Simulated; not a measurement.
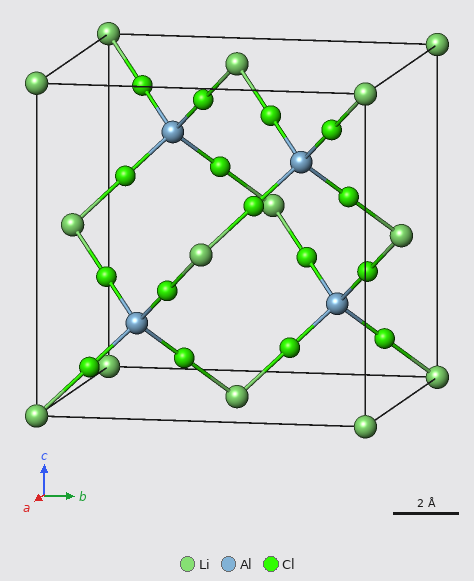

Normal modes of solid LiAlCl$_{4}$ (a generated structure), space group F-43m (No. 216), at the zone centre. The picture is a ball-and-stick view of the conventional cell (4 times the calculation's cell), seen slightly off an axis. Lengths and directions refer to the drawn axes.

Method: DFT PBE, scalar-relativistic, plane waves, PAW.

Input file:
```yaml
crystal:
  lattice:
    - [0.0, 5.2584475111, 5.2584475111]
    - [5.2584475111, 0.0, 5.2584475111]
    - [5.2584475111, 5.2584475111, 0.0]
  atoms:
    - { symbol: Li, position: [0.0, 0.0, 0.0] }
    - { symbol: Al, position: [0.25, 0.25, 0.25] }
    - { symbol: Cl, position: [0.1316902483, 0.1316902483, 0.1316902483] }
    - { symbol: Cl, position: [0.1316902483, 0.1316902483, 0.604929255] }
    - { symbol: Cl, position: [0.1316902483, 0.604929255, 0.1316902483] }
    - { symbol: Cl, position: [0.604929255, 0.1316902483, 0.1316902483] }
basis:
  ecutwfc: 420
kpoints:
  mp_grid: { grid: [4, 4, 4] }
hamiltonian:
  xc: pbe
scf:
  occupations: { method: fixed }
output:
  eigenvalues: true
phonons:
  method: dfpt
  dielectric: true
  rigid_motions: translations
  eigenvectors: true
```

Command:
```bash
dft run input.yaml --threads 1 --pin off --max-ram 2048MiB --backend cpu --events-out ev --progress --plain --runs-dir out
```

Frequencies are those without the non-analytic (LO–TO) term.

Question: Give the spectrum at this point.

Answer: The calculation's cell holds 6 atoms, so there are 15 optical modes, in 6 levels. The optical modes span T₁ + E + 3T₂ + A₁. One level is unstable (imaginary frequency).

```
level  symmetry  frequency (cm⁻¹)                    activity
    1        T₁               48i                      silent
    2         E                85                Raman-active
    3        T₂               109  infrared- and Raman-active
    4        T₂               271  infrared- and Raman-active
    5        A₁               356                Raman-active
    6        T₂               469  infrared- and Raman-active
```

The modes drawn as arrows (one member of each degenerate set):

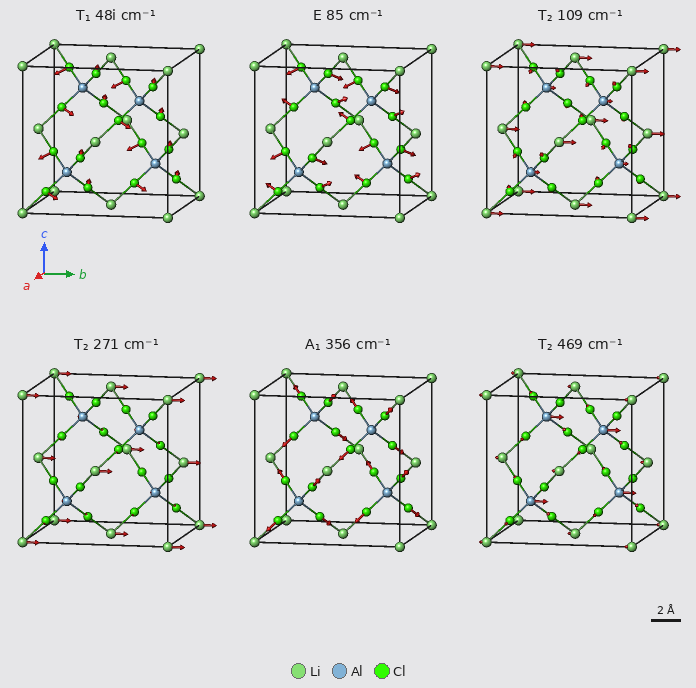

The PBE phonon run behind this took 2.1 min of wall time on one thread of Arm Neoverse V1, with a peak memory of 1.1 GiB. The host was shared with other jobs. The program was a development build.
